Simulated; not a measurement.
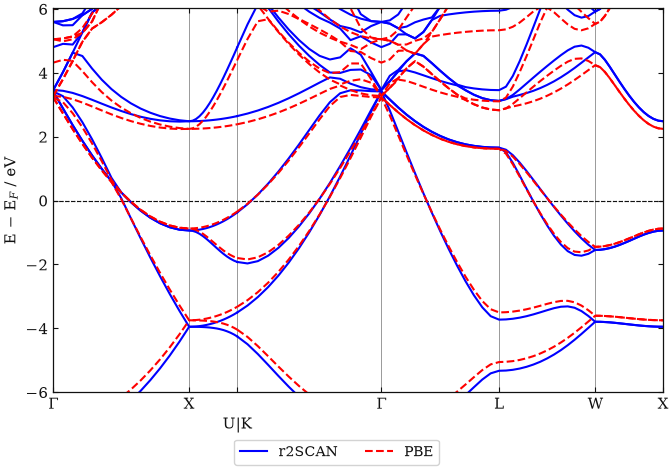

Band structures of LiCd, space group Fd-3m (No. 227), 4 atoms in the cell, by two methods on the same cell. Each is counted from its own Fermi level.

How do the methods compare?

Both give a metal. The 3 bands that come within 1 eV of the Fermi level differ by 0.10 eV on average and by 0.23 eV at most (at L).

Settings. r2SCAN: DFT r2SCAN, scalar-relativistic, plane waves, PAW, no spin polarisation, 12×12×12 k mesh, 500 eV cutoff, Gaussian smearing of 0.1 eV. PBE: DFT PBE, scalar-relativistic, plane waves, PAW, no spin polarisation, 12×12×12 k mesh, 420 eV cutoff, Gaussian smearing of 0.1 eV.

Cost: of two timed runs behind this (inputs of 4 atoms), the shorter needed 41 s of wall time and the longer 63 s, on one thread of Intel Xeon at 2.7 GHz. The hosts were shared with other jobs. The program was a development build.
